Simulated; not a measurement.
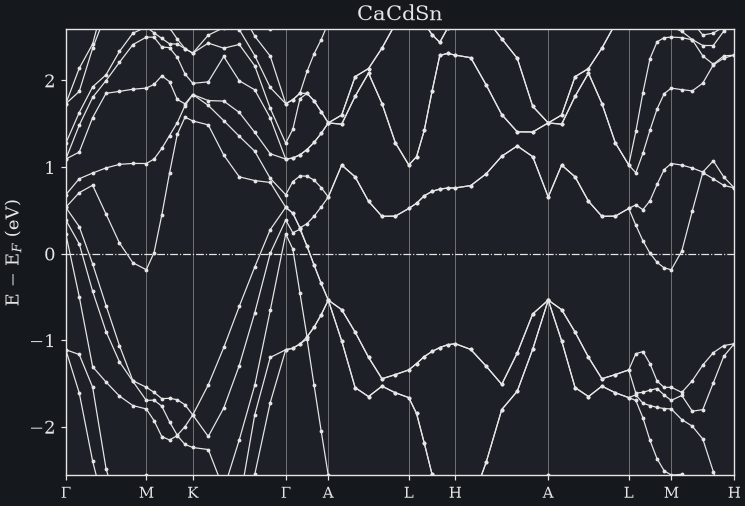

Band structure. Energies are counted from the Fermi level. The path runs straight from each named point to the next. The path has few k points, so lines between them are rough.

System: CaCdSn, space group P6_3mc (No. 186), 6 atoms in the cell, a structure borrowed from another compound.

```cif
data_structure
_symmetry_space_group_name_H-M 'P 1'
_symmetry_Int_Tables_number 1
_cell_length_a 4.8464
_cell_length_b 4.8464
_cell_length_c 7.9417
_cell_angle_alpha 90.000
_cell_angle_beta 90.000
_cell_angle_gamma 120.000
_cell_volume 161.54
loop_
_atom_site_label
_atom_site_type_symbol
_atom_site_fract_x
_atom_site_fract_y
_atom_site_fract_z
_atom_site_occupancy
Ca1 Ca 0.00000 0.00000 0.24700 1
Ca2 Ca 0.00000 0.00000 0.74700 1
Cd1 Cd 0.33330 0.66670 0.05180 1
Cd2 Cd 0.66660 0.33330 0.55180 1
Sn1 Sn 0.33330 0.66670 0.46700 1
Sn2 Sn 0.66660 0.33330 0.96700 1
```

Level of theory: DFT with PBE, PAW plane waves, no spin polarisation, 6×6×4 k mesh, 420 eV cutoff.

Question: Does this material conduct, going by its bands?

Answer: A metal: bands cross the Fermi level along this path.

Question: Which levels at A lie nearest to the Fermi level?

Answer: At A the nearest levels lie 0.54 eV below and 0.65 eV above the Fermi level.

The structure was built from a prototype or by substitution, so it need not be a known phase.

The run behind this (6 atoms in its input) needed 86 s of wall time on one thread (processor not recorded). The program was a development build.
